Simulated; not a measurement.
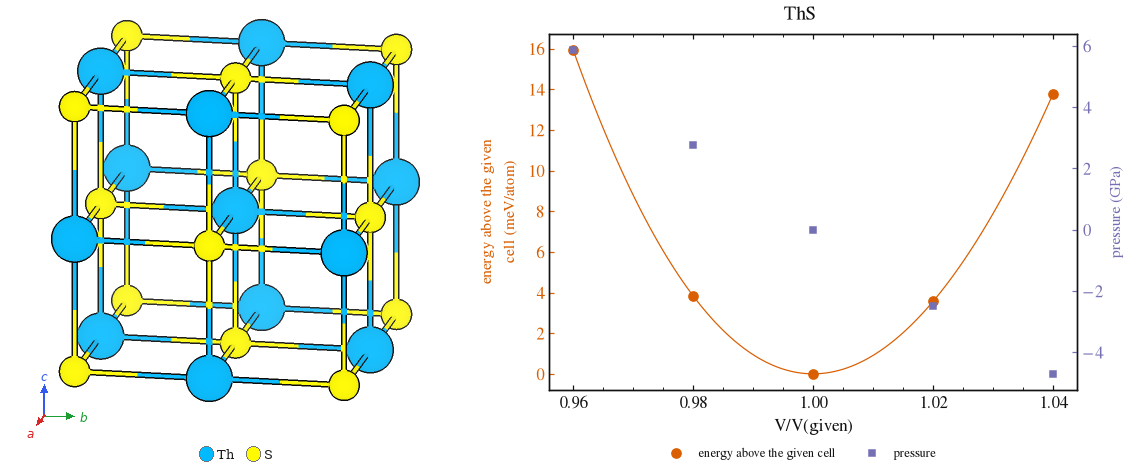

The figure shows the energy above the given cell and pressure against V/V(given) for ThS, space group Fm-3m (No. 225) (cell built by us, not taken from a database). The conventional cell is drawn beside the plot.

The given structure:
```
Th S
1.0
     1.99908    1.15417    3.26143
    -1.99908    1.15417    3.26143
     0.00000   -2.30834    3.26143
Th S
1 1
Direct
  0.50000 0.50000 0.50000
  0.00000 0.00000 0.00000
```

Method: plane-wave density functional theory, PAW datasets, Gaussian smearing 0.05 eV: equation of state, the given cell scaled in volume with shape and atoms relaxed at each volume (as far as symmetry leaves them free); third-order Birch-Murnaghan fit. Level: PBEsol, no spin polarisation.

```json
{"setting": "PAW set", "value": "soft_2"}
{"setting": "wave cutoff", "value": "420 eV"}
{"setting": "k mesh", "value": "10×10×10"}
```

V(given) is 22.58 Å³/atom.

Give the fitted equation-of-state parameters.

Answer. A third-order Birch–Murnaghan fit gives V0 = 22.58 Å³/atom, B0 = 131 GPa and B′ = 4.5.

Read off the course of the pressure.

Answer. It falls from 5.9 GPa at V/V(given) 0.96 to −4.7 GPa at 1.04, and changes sign near 1.00.

Wall times with 2 atoms in the input, where recorded: PBEsol fixed-volume relaxation (4 runs), 7.9 to 10 s each; PBEsol single point, 14 s. They ran on 4 threads (processor not recorded). This isn't a like-for-like benchmark. The program was a development build.
